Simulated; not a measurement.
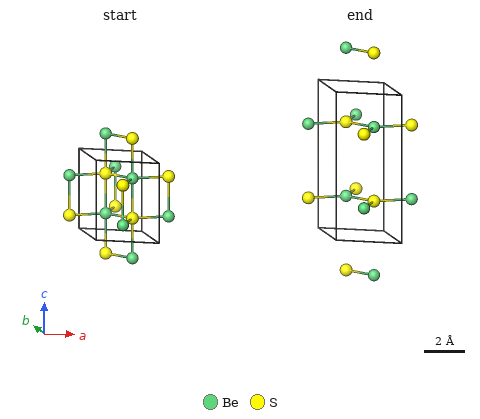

The structure of crystalline BeS (built on the h-MgO (five-fold) type) before (left) and after (right) a relaxation, at one scale.

Style: ball-and-stick. Shown: the cell of the calculation, slightly off an axis.

Computed with an electronic-structure code, DFT, PBE, plane waves, PAW. Settings: plane-wave cutoff 420 eV; k-point mesh 12 × 12 × 6; occupations fermi dirac; smearing width 0.02 eV; no spin polarisation; cell and atoms relaxed; force threshold 0.005 eV/Å.

Q: Summarise the run.

A: No atom moves by more than 0.005 Å relative to the cell. The drawn cell changes as follows: a = b 3.321 → 3.460 Å (+4.2 %), c 4.151 → 7.704 Å (+85.6 %); the volume changes by +101.5 %. Near-neighbour distances that change, for instance: Be–S 2.076 → 3.852 Å, S–S 2.826 → 4.339 Å, Be–S 1.917 → 1.998 Å. Near contacts open: Be–S (2.08 → 3.85 Å). The space group stays P6_3/mmc (No. 194). After 23 accepted moves (27 points after the start) the energy has fallen by 963 meV per atom. All forces vanish by symmetry, so only the cell relaxes. The pressure goes from 71.41 to 0.00 GPa. The line search rejected the trial step at point 10 of the run, counted from 0. The SCF was repeated 3 times at an unchanged geometry on a basis and grid sized afresh for the cell, which shifted the energy by 26.2 meV per atom at most.

Run time: the PBE relaxation behind this (4 atoms in its input) needed 1.8 min on 2 threads of AMD EPYC (Zen 3), with a peak memory of 0.41 GiB. Launch command: `dft run input.yaml --threads 2 --pin off --max-ram 2211MiB --backend cpu --events-out ev --progress --plain --runs-dir out`. The host was shared with other jobs. The program was a development build.
